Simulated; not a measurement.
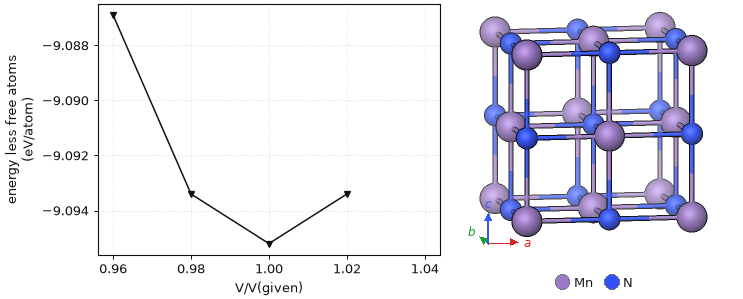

The figure shows the energy less free atoms against V/V(given) for MnN, space group Fm-3m (No. 225) (cell built by us, not taken from a database). The conventional cell is drawn beside the plot.

The given structure:
```
Mn N
1.0
     0.00000    2.05337    2.05337
     2.05337    0.00000    2.05337
     2.05337    2.05337    0.00000
Mn N
1 1
Direct
  0.00000 0.00000 0.00000
  0.50000 0.50000 0.50000
```

How it was computed, with an electronic-structure code: periodic Kohn-Sham DFT of a crystal at fixed atoms, scaled to the stated factor times the given cell, energy less spherical unpolarised free atoms. Level: PBE, collinear spin. The state reached is ferromagnetic.

```
           setting              value
            method  all-electron LAPW
        relativity             scalar
            k mesh           14×14×14
       occupations        Fermi–Dirac
    smearing width            0.05 eV
basis error target    0.25 (meV/atom)
           nucleus           Gaussian
```

V(given) is 8.66 Å³/atom.

The point at V/V(given) 1.04 is left out of the plot. What does the calculation give there?

```
V/V(given)  energy less free atoms (eV/atom)
      1.04                           -9.0892
```

Caveats: the moment on Mn can depend on the start.

Run times: 5 timed runs behind this (inputs of 2 atoms) needed 24 to 27 s of wall time each (median 25 s), on one thread (processor not recorded). Launch command: `dft run input.yaml --threads 1 --pin off --max-ram 3072MiB --backend cpu --events-out ev --progress --plain --runs-dir out`. The program was a development build.
